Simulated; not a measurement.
# Mg2Ge: what the fields show

```
Mg Ge
1.0
     6.42153    0.00000    0.00000
     0.00000    6.42153    0.00000
     0.00000    0.00000    6.42153
Mg Ge
8 4
Cartesian
  1.6054 1.6054 1.6054
  4.8161 4.8161 1.6054
  4.8161 1.6054 4.8161
  1.6054 4.8161 4.8161
  4.8161 1.6054 1.6054
  1.6054 4.8161 1.6054
  1.6054 1.6054 4.8161
  4.8161 4.8161 4.8161
  3.2108 0.0000 0.0000
  0.0000 3.2108 0.0000
  0.0000 0.0000 3.2108
  3.2108 3.2108 3.2108
```

Space group Fm-3m; a generated structure, not necessarily the stable one.

These are results of DFT PBE, scalar-relativistic, plane waves, PAW, not measurements.

In a PAW calculation such maps are meaningful between the atoms, not at the nuclei.

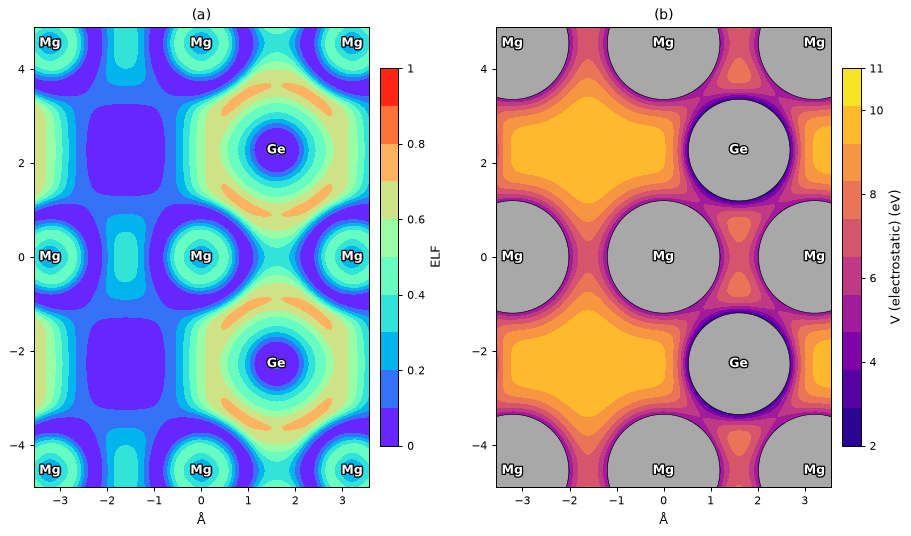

Figure 1. (a) electron localisation function; (b) electrostatic potential energy of an electron on the (101) plane of the conventional cell. Grey discs cover the atomic cores in the potential map.

Q: Read the bonding off the picture.

A:
- The section cuts through Mg and Ge sites.
- Mg–Ge (2.78 Å): the ELF peaks at about 0.70 in the valence shell of Ge, 1.4 Å from its nucleus, and is about 0.70 at the midpoint.
- Outside the cores the potential energy rises away from the atoms and is highest about 2.8 Å from the nearest atoms; its zero is arbitrary.

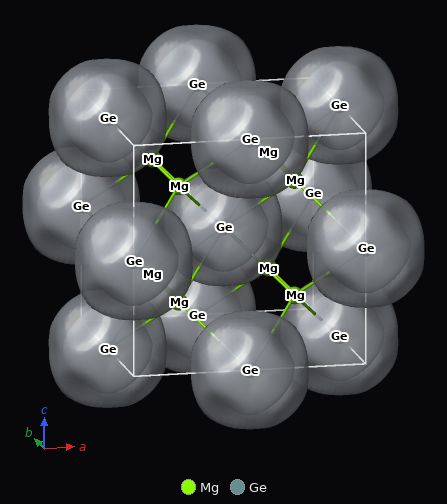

Figure 2. Isosurface of the ELF at 0.6 (grey), seen slightly off an axis. Only the valence region is drawn (cores and ρ < 0.01 e/Å³ removed). Sticks mark near contacts.

Q: What do the ELF domains correspond to?

A: The ELF exceeds this value in four regions wrapped around Ge (the valence shell of each), counted in one cell of 12 atoms. Regions shared between cells count once.

The PBE cell relaxation behind this (3 atoms in its input) took 9 s on 3 threads of Intel Xeon at 2.5 GHz (Skylake/Cascade Lake), with a peak memory of 0.42 GiB. The command was `dft run input.yaml --threads 3 --pin off --max-ram 7680MiB --backend cpu --events-out ev --progress --plain --runs-dir out`. The host was shared, so the time is rough. The program was a development build.
